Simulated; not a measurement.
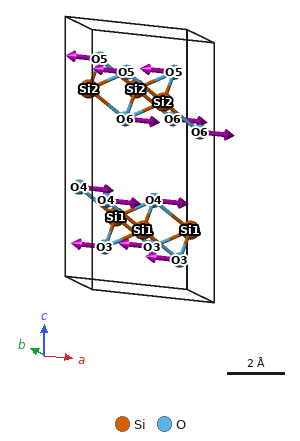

One vibrational mode of crystalline SiO₂ (a generated structure) at the zone centre. Displacements are drawn as purple arrows; their common scale and sign are arbitrary. The picture is a ball-and-stick view of the conventional cell (2 times the calculation's cell), seen slightly off an axis. Lengths and directions refer to the drawn axes.

Method: DFT PBE+D3(BJ), scalar-relativistic, plane waves, PAW. (plane-wave cutoff 420 eV; k-point mesh 10 × 10 × 4; occupations fixed; no spin polarisation)

Frequencies are those without the non-analytic (LO–TO) term.

Question: What mode is this, and where does it lie in the spectrum?

Answer: This is a doubly degenerate mode (one member of the set is drawn) at 537 cm⁻¹, optical level 3 of 9, counted from below (close levels taken together). The Si atoms hardly move; atoms of one kind move against one another, with no net shift of their sublattice; it stretches short O–Si bonds (1.80 Å).

Timing: the PBE+D3(BJ) phonon run behind this took 2.6 min (wall time) on one thread of Intel Xeon 6975P-C (Granite Rapids), with a peak memory of 1.2 GiB. The host was shared, and the program was a development build.
